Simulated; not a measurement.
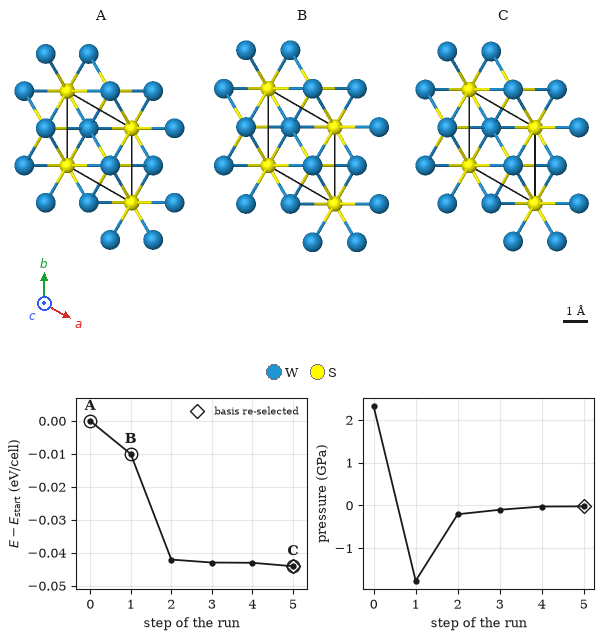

Frames of a relaxation of solid WS$_{2}$ (built on the SnS2-186 type type), marked on the history of the run. The picture is a ball-and-stick view of the cell of the calculation, seen along the c axis.

Theory: DFT, r2SCAN+rVV10, plane waves, PAW. (plane-wave cutoff 500 eV; k-point mesh 12 × 12 × 2; occupations fermi dirac; smearing width 0.03 eV; no spin polarisation; cell and atoms relaxed; force threshold 0.01 eV/Å; at most 120 steps)

Describe the path.

Answer. The largest moves relative to the cell, 0.023 Å, are those of S atoms. Largest moves by element: S 0.023 Å, W 0.001 Å. The drawn cell changes as follows: a = b 3.151 → 3.218 Å (+2.1 %), c 12.151 → 12.020 Å (−1.1 %); the volume changes by +3.2 %. Near-neighbour distances that change, for instance: W–W 3.151 → 3.218 Å. The space group stays P6_3mc (No. 186). After 4 accepted moves (5 points after the start) the energy has fallen by 44.0 meV per cell of the calculation. The largest force component goes from 0.03 to 0.007 eV/Å. The pressure goes from 2.32 to −0.02 GPa. The SCF was repeated once at an unchanged geometry on a basis and grid sized afresh for the cell, which shifted the energy by 1.0 meV per cell of the calculation at most. Energy changes below include the shifts from bases selected anew. From step 0 to 1: S atoms move most (0.08 Å), volume +8.1 %, energy −10.0 meV per cell of the calculation. From step 1 to 5: S atoms move most (0.06 Å), volume −4.6 %, energy −34.0 meV per cell of the calculation.

| step | E − E(0), meV/atom | largest force component, eV/Å | pressure, GPa | volume, Å³/atom | note |
| --- | --- | --- | --- | --- | --- |
| 0 | 0.00 | 0.0305 | 2.32 | 17.416 |  |
| 1 | -1.67 | 0.0559 | -1.76 | 18.835 |  |
| 2 | -7.00 | 0.0297 | -0.21 | 18.055 |  |
| 3 | -7.15 | 0.0290 | -0.10 | 17.957 |  |
| 4 | -7.17 | 0.0071 | -0.02 | 17.972 |  |
| 5 | -7.34 | 0.0070 | -0.02 | 17.972 | same geometry, new basis |

Cost: the r2SCAN+rVV10 relaxation behind this (6 atoms in its input) took 3.7 min of wall time on 2 threads of Intel Xeon at 2.5 GHz (Skylake/Cascade Lake), with a peak memory of 0.74 GiB. Launch command: `dft run input.yaml --threads 2 --pin off --max-ram 2211MiB --backend cpu --events-out ev --progress --plain --runs-dir out`. The host was shared, and the program was a development build.
